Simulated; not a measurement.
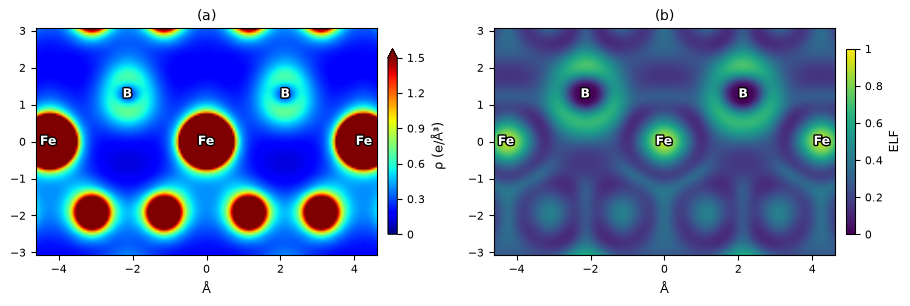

Fe₂B. (a) valence charge density (pseudo); (b) ELF on the (101) plane of the conventional cell.

Space group P4₂/mmc; a structure generated by program, which may or may not match a known phase; computed without spin polarisation.

The calculation used DFT PBE, scalar-relativistic, plane waves, PAW.

Core electrons are frozen (PAW), and the valence fields are smoothed inside the atomic spheres.

```
Fe B
1.0
     4.27151    0.00000    0.00000
     0.00000    4.27151    0.00000
     0.00000    0.00000    3.33257
Fe B
4 2
Direct
  0.22825 0.50000 0.50000
  0.77175 0.50000 0.50000
  0.50000 0.22825 0.00000
  0.50000 0.77175 0.00000
  0.00000 0.00000 0.25000
  0.00000 0.00000 0.75000
```

Question: Interpret the plot.

Answer: The plane passes through Fe and B nuclei.
Atoms just off the plane (Fe, 0.6 Å away) can leave unmarked features too.
Fe–B (2.49 Å): ρ is about 0.3 e/Å³ halfway; the ELF peaks at about 0.60 in the valence shell of B, 0.8 Å from its nucleus, and is about 0.30 at the midpoint.
Between the atoms the lowest density in this plane is 0.12 e/Å³.
The features right at Fe lie inside the PAW spheres, where the map follows smoothed inner orbitals and isn't to be read closely.

The PBE cell relaxation behind this (6 atoms in its input) took 4.9 min (wall time) on one thread of Intel Xeon at 2.5 GHz (Skylake/Cascade Lake), with a peak memory of 0.57 GiB. Command: `dft run input.yaml --threads 1 --pin off --max-ram 2560MiB --backend cpu --events-out ev --progress --plain --runs-dir out`. The host was shared, so the time is rough. The program was a development build.
